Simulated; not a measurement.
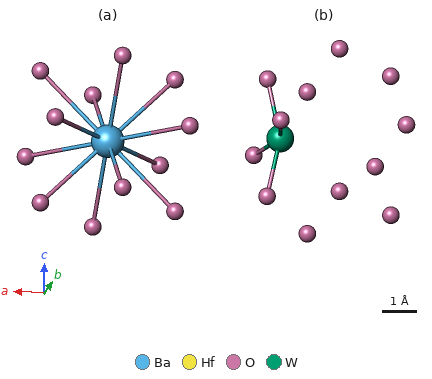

Left: perfect BaHfO$_{3}$. Right: the same region with one point defect, after relaxing the atoms in a supercell of 40 sites. Style: ball-and-stick. Shown: the atoms within 3.3 Å of one point, from a free direction.

Method: DFT, PBEsol, PAW, plane waves. (plane-wave cutoff 420 eV; k-point mesh 1 × 1 × 1; mesh shifted by (0.25, 0.25, 0.25); no spin polarisation) Fermi-Dirac smearing of 0.01 eV. A uniform background neutralises the charged cell. The axes drawn are those of the host's conventional cell.

### Which defect is it?

A barium atom is replaced by tungsten.

The charge state of the cell is +2.

### What does the relaxation do around it?

In the host the Ba atom has 12 O at 2.94 Å; the W atom ends with 4 O at 1.89 Å. Of the host's atoms, an oxygen atom moves furthest from its site, by 0.42 Å. The W atom itself moves about 1.34 Å from where it was put, the exact value depending on how a shift of the host is counted.

Limits of the set-up: the periodic images lie only 8.3 Å apart, so the values are limited by the cell's size; the cell is charged, on a uniform background, and energies carry no finite-size correction.

The PBEsol relaxation behind this (40 atoms in its input) took 87 s of wall time on 7 threads of Arm Neoverse V2. Command: `dft run in.yaml --threads 7 --pin off --max-ram 13300MiB --runs-dir r --events-out ev --progress --plain`. The machine was shared, so the time is rough. The program was a development build.
